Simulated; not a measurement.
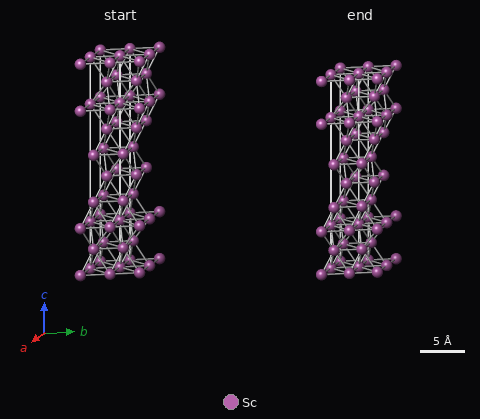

The structure of crystalline Sc (built on the samarium (9R)_166 type) (coarse preliminary run) before (left) and after (right) a relaxation, at one scale.

The picture is a ball-and-stick view of the conventional cell (3 times the calculation's cell), repeated 2 × 2 × 1 with one cell outlined, seen slightly off an axis. Lengths and directions refer to the drawn axes.

Case: samarium (9R) type (R-3m, No. 166).

Level of theory: DFT PBEsol, scalar-relativistic, plane waves, PAW. (plane-wave cutoff 420 eV; k-point mesh 6 × 6 × 6; occupations gaussian; smearing width 0.1 eV; no spin polarisation; cell and atoms relaxed; force threshold 0.04 eV/Å; at most 70 steps)

Question: Summarise the run.

Answer: The largest moves relative to the cell, 0.014 Å, are those of Sc atoms. The volume changes by −18.9 %, with a = b 3.467 → 3.264 Å (−5.8 %), c 25.131 → 22.987 Å (−8.5 %). Near-neighbour distances that change, for instance: Sc–Sc 3.435 → 3.152 Å, Sc–Sc 3.436 → 3.185 Å, Sc–Sc 3.467 → 3.264 Å. The space group stays R-3m (No. 166). The energy falls by 166 meV per atom in 4 accepted moves (5 points after the start). The largest force component goes from 0.082 to 0.0096 eV/Å. The pressure goes from −8.22 to −0.03 GPa. At 1 point the geometry stayed and the basis and grid were re-selected for the new cell (energy shift of 0.3 meV per atom at most each time).

Run time: the PBEsol cell relaxation behind this (3 atoms in its input) needed 10 s on one thread (processor not recorded). The program was a development build.
